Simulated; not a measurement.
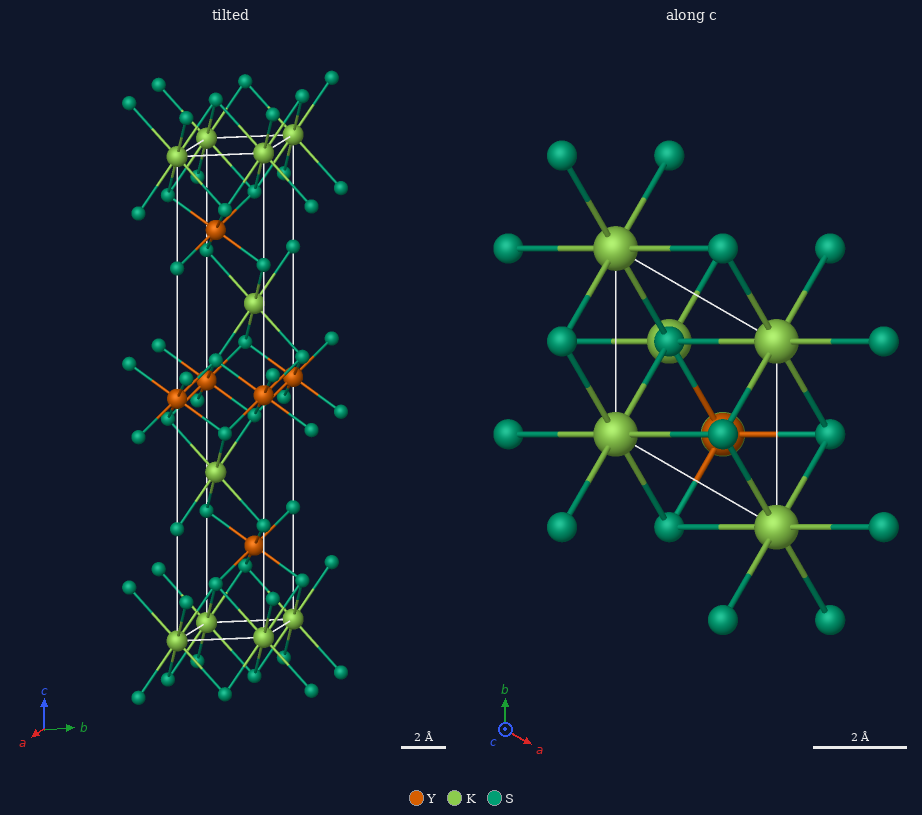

Ball-and-stick representation of a periodic structure, projected slightly off an axis and along the c axis. The parallelepiped is the conventional unit cell. Some neighbours outside the box are added. Cell: a = 4.03 Å, b = 4.03 Å, c = 22.75 Å, α = 90.00°, β = 90.00°, γ = 120.00°.

Origin: a generated cell, made by putting these elements into a known structure type (the compound may or may not exist in this form); unrelaxed. It was run through an electronic-structure code as a DFT input.

Question: Describe the crystal.

Answer: The compound is KYS2. Space group: R-3m (No. 166). Lattice: rhombohedral (trigonal R). One cell contains 3 K, 3 Y, 6 S, 12 atoms in all. Each Y is bonded to six S in an octahedral arrangement at about 2.7 Å. The K atoms are each bonded to six S at about 3.3 Å. Each S has three Y and three K in a distorted octahedral arrangement (about 2.7 Å to Y, 3.3 Å to K). With all bonds counted the structure is a three-dimensional framework. Leaving out the bonds to K, what remains is YS2 layers parallel to (001).

All computed values are from the program, DFT, PAW plane waves, PBE. Settings: 420 eV cutoff, k-points about 0.26 Å⁻¹ apart, cold smearing of 0.056 eV, no spin polarisation.

Question: Predict the gap.

Answer: A semiconductor at this level, with a gap of 2.44 eV on the k-mesh.

Question: What net charge does each kind of atom have (Bader)?

Answer: K +0.80 e; Y +1.96 e; S -1.38 e.

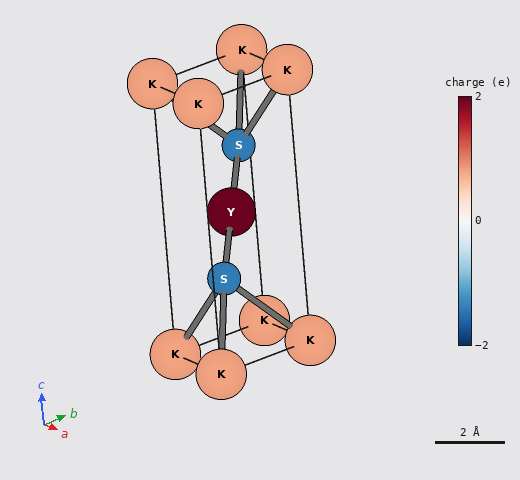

The atoms coloured by those charges. The run's cell of 4 atoms is drawn, so axes and origin can differ from the first picture.

Question: Do the forces and the stress vanish for this geometry?

Answer: No. The largest force is 0.41 eV/Å, on S. The pressure is 0.3 GPa. The stress isn't hydrostatic: its largest component is 0.9 GPa in size.

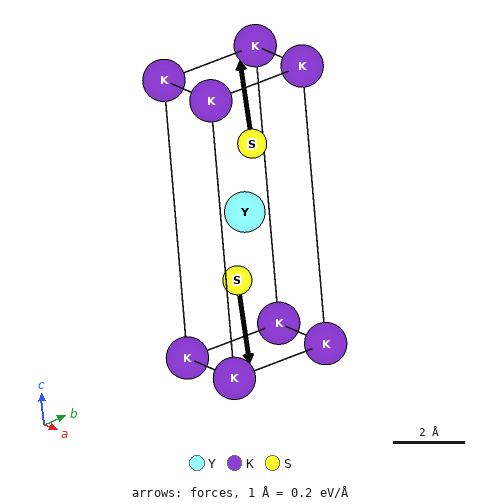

The forces as arrows. The run's cell of 4 atoms is drawn, so axes and origin can differ from the first picture.

Timing: the run behind this (4 atoms in its input) took 34 s of wall time on one thread (processor not recorded). The program was a development build.
